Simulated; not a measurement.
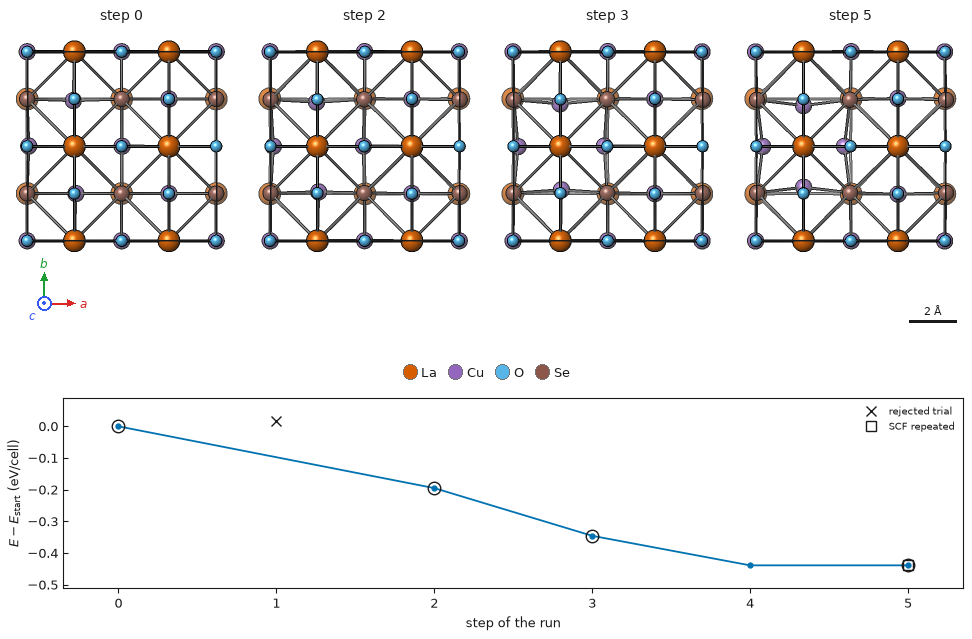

Frames of a relaxation of a defect cell of composition La8Cu8Se7O8, marked on the history of the run. The picture is a ball-and-stick view of the cell of the calculation (origin shifted), seen along the c axis.

Atoms near the defect were shaken at random by about 0.03 Å in each direction, so part of the fall in energy undoes that.

These are results of DFT PBE, scalar-relativistic, plane waves, PAW, not measurements.

The input:
```yaml
crystal:
  lattice:
    - [0.0, 8.1510010179, 0.0]
    - [8.1510010179, 0.0, 0.0]
    - [0.0, 0.0, -8.8498060984]
  atoms:
    - { symbol: La, position: [0.0, 0.25, 0.8602351431] }
    - { symbol: La, position: [0.5, 0.25, 0.8602351431] }
    - { symbol: La, position: [0.0, 0.75, 0.8602351431] }
    - { symbol: La, position: [0.5, 0.75, 0.8602351431] }
    - { symbol: La, position: [0.25, 0.5, 0.1397648569] }
    - { symbol: La, position: [0.75, 0.5, 0.1397648569] }
    - { symbol: La, position: [0.25, 0.0, 0.1397648569] }
    - { symbol: La, position: [0.75, 0.0, 0.1397648569] }
    - { symbol: Cu, position: [0.5078133837, -0.0001819939, 0.4973250072], spin: 0.5 }
    - { symbol: Cu, position: [0.0, 0.0, 0.5] }
    - { symbol: Cu, position: [0.4940119557, 0.4915631983, 0.4964130453], spin: 0.5 }
    - { symbol: Cu, position: [0.0, 0.5, 0.5] }
    - { symbol: Cu, position: [0.2584247719, 0.2513834912, 0.500687556], spin: 0.5 }
    - { symbol: Cu, position: [0.7522652564, 0.2502412624, 0.5000615167], spin: 0.5 }
    - { symbol: Cu, position: [0.25, 0.75, 0.5] }
    - { symbol: Cu, position: [0.75, 0.75, 0.5] }
    - { symbol: O, position: [0.5, 0.5, 1.0] }
    - { symbol: O, position: [0.0, 0.5, 1.0] }
    - { symbol: O, position: [0.5, 0.0, 1.0] }
    - { symbol: O, position: [0.0, 0.0, 1.0] }
    - { symbol: O, position: [0.25, 0.25, 1.0] }
    - { symbol: O, position: [0.75, 0.25, 1.0] }
    - { symbol: O, position: [0.25, 0.75, 1.0] }
    - { symbol: O, position: [0.75, 0.75, 1.0] }
    - { symbol: Se, position: [0.0, 0.25, 0.3314783289] }
    - { symbol: Se, position: [0.5, 0.75, 0.3314783289] }
    - { symbol: Se, position: [0.0, 0.75, 0.3314783289] }
    - { symbol: Se, position: [0.25, 0.0, 0.6685216711] }
    - { symbol: Se, position: [0.75, 0.0, 0.6685216711] }
    - { symbol: Se, position: [0.25, 0.5, 0.6685216711] }
    - { symbol: Se, position: [0.75, 0.5, 0.6685216711] }
  host:
    lattice:
      - [4.0755005089, 0.0, 0.0]
      - [0.0, 4.0755005089, 0.0]
      - [0.0, 0.0, 8.8498060984]
    atoms:
      - { symbol: La, position: [0.5, 0.0, 0.1397648569] }
      - { symbol: La, position: [0.0, 0.5, 0.8602351431] }
      - { symbol: Cu, position: [0.0, 0.0, 0.5] }
      - { symbol: Cu, position: [0.5, 0.5, 0.5] }
      - { symbol: O, position: [0.0, 0.0, 0.0] }
      - { symbol: O, position: [0.5, 0.5, 0.0] }
      - { symbol: Se, position: [0.5, 0.0, 0.6685216711] }
      - { symbol: Se, position: [0.0, 0.5, 0.3314783289] }
basis:
  ecutwfc: 420
  xc_grid: 2
kpoints:
  mp_grid: { grid: [2, 2, 2], shift: [0.5, 0.5, 0.5] }
hamiltonian:
  xc: pbe
scf:
  occupations: { method: gaussian, width: 0.02 }
  lower_state_search: "off"
output:
  forces: true
  stress: false
  eigenvalues: true
  populations: true
  charged_corrections: { defect_position: [0.5, 0.25, 0.33147833] }
  write_density: true
  write_potential: true
  elf: true
  volumetric_format: npy
magnetization:
  spin_polarized: true
relax:
  adjacent_minimum: "off"
  f_tol: 0.03
  max_steps: 40
```

Run as
```bash
dft run input.yaml --threads 8 --pin off --max-ram 14336MiB --backend cpu --events-out ev --progress --plain --runs-dir out
```

### What happens along the run?

Cu14 moves most: 0.32 Å along [−2 0 −1]. Largest moves by element: Cu 0.32 Å, Se 0.08 Å, O 0.06 Å, La 0.04 Å. The cell stays as it was. Some distances before and after: Cu9–Cu13 2.887 → 2.489 Å, Cu11–Cu14 2.881 → 2.490 Å, Cu9–Cu14 2.853 → 2.493 Å, Cu11–Cu13 2.743 → 2.487 Å. Among the angles between lasting bonds that change: Se26–Cu9–Se29 112.1° → 102.5°, Se25–Cu14–Se29 110.8° → 102.4°, Se25–Cu14–Se31 111.0° → 102.6°. The energy falls by 0.439 eV per cell of the calculation in 3 accepted moves (5 points after the start). Largest force component: 0.5 eV/Å at the start, 0.03 eV/Å at the end. The line search rejected the trial step at point 1 of the run, counted from 0. 1 step only repeated the SCF at the same geometry. The program noted that the starting moments weren't kept. Cost: 4.8 min on 8 threads of Arm Neoverse V2 (shared host), peak memory 5.1 GiB. From step 0 to 2: Cu13 moves most (0.09 Å), energy −0.195 eV per cell of the calculation. From step 2 to 3: Cu atoms move most (0.10 Å), energy −0.151 eV per cell of the calculation. From step 3 to 5: Cu14 moves most (0.14 Å), energy −93.2 meV per cell of the calculation.

Limits of the set-up: the periodic images lie only 8.2 Å apart, so the values are limited by the cell's size.
